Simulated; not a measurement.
GaP

The calculation's input:

```
crystal:
  lattice:
    - [3.186435077, 0.0, 0.0]
    - [0.0, 3.186435077, 0.0]
    - [0.0, 0.0, 3.186435077]
  atoms:
    - { symbol: Ga, position: [0.0, 0.0, 0.0] }
    - { symbol: P, position: [0.5, 0.5, 0.5] }
kpoints:
  mp_grid: { grid: [6, 6, 6] }
hamiltonian:
  xc: pbesol
scf:
  occupations: { method: fermi_dirac, width: 0.02 }
  n_extra_bands: 4
output:
  forces: true
  stress: true
  eigenvalues: true
  write_density: true
  write_potential: true
  elf: true
  volumetric_format: npy
```

Launched as:

```sh
dft run input.yaml --threads 4 --pin off --max-ram 3686MiB --backend cpu --events-out ev --progress --plain --runs-dir out
```

Below, planes, directions and counts refer to the conventional cell (a = 3.19 Å, b = 3.19 Å, c = 3.19 Å, α = 90.00°, β = 90.00°, γ = 90.00°).

Space group Pm-3m; started from the CsCl prototype, which need not be the ambient phase.

Level of theory: DFT, PBEsol, plane waves, PAW.

What can the converged valence pseudo-density and electron localisation function tell about the bonding?

Ga–P (2.76 Å): ρ is about 0.26 e/Å³ halfway; the ELF peaks at about 0.85 in the valence shell of P, 0.8 Å from its nucleus, and drops to about 0.25 between the two atoms.

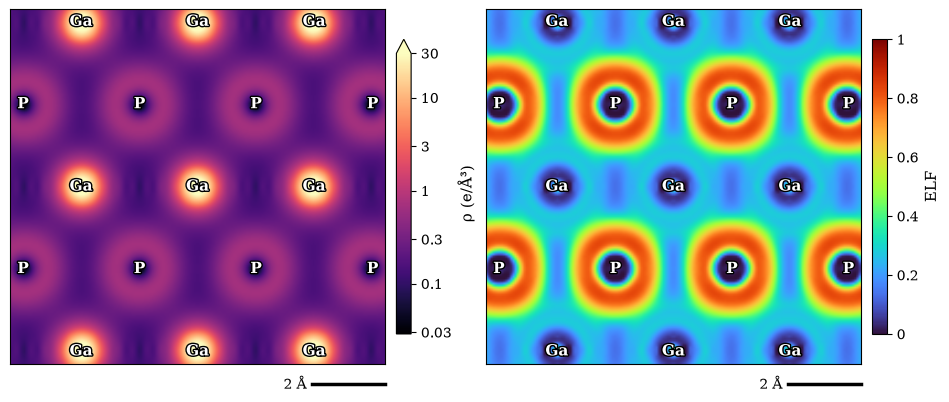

Computed valence pseudo-density and electron localisation function on the (11̄0) plane of the conventional cell, in this order. 

Core electrons are frozen (PAW), and the valence fields are smoothed inside the atomic spheres.

Run time: the PBEsol single point behind this (2 atoms in its input) took 0.74 s (wall time) on 4 threads of Arm Neoverse N1, with a peak memory of 0.29 GiB. The host was shared, and the program was a development build.
